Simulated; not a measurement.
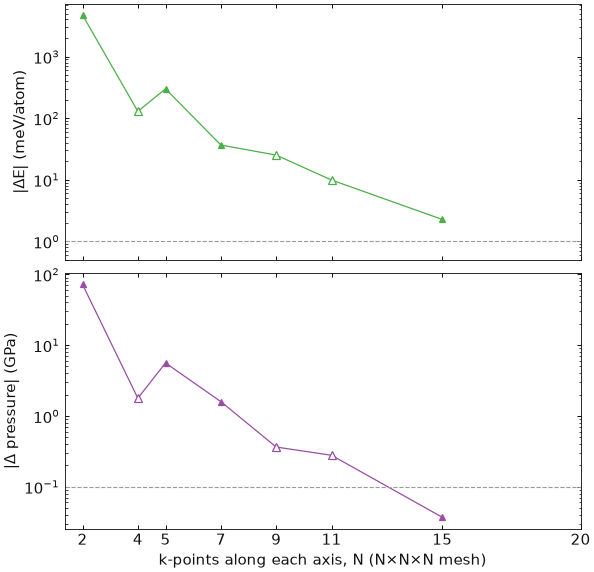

Scan of the k-point mesh.
- system: Pt (Fm-3m, 1 atom in the cell)
- method: unnamed code, DFT, LDA (PW92), plane waves (420 eV) with PAW, scalar-relativistic; Fermi–Dirac smearing of 0.1 eV
ΔE is the free energy less its value at the densest setting, 20×20×20.
Dashed lines or grey bands mark the tolerance: 1 meV/atom and 0.1 GPa.
On logarithmic panels, open markers lie below the reference value and filled ones above.

**What is enough for the free energy to 1 meV/atom?**

The free energy at the last setting but one, 15×15×15, is still more than 1 meV/atom from the densest setting's value, so the scan doesn't show it converged. It is off by 4700 meV/atom at 2×2×2, 37 meV/atom at 7×7×7 and 2.3 meV/atom at 15×15×15.

**How does the pressure behave (tolerance 0.1 GPa)?**

The pressure is within 0.1 GPa of the densest setting's value from 15×15×15 on. It is off by 72 GPa at 2×2×2, 1.6 GPa at 7×7×7 and 0.28 GPa at 11×11×11.

Run times: 8 timed runs behind this took 0.25 to 1.2 s of wall time each (median 0.34 s), on 2 threads of Arm Neoverse V2. Launch command: `dft run input.yaml --threads 2 --pin off --max-ram 5120MiB --backend cpu --events-out ev --progress --plain --runs-dir out`. The hosts were shared, and the program was a development build.
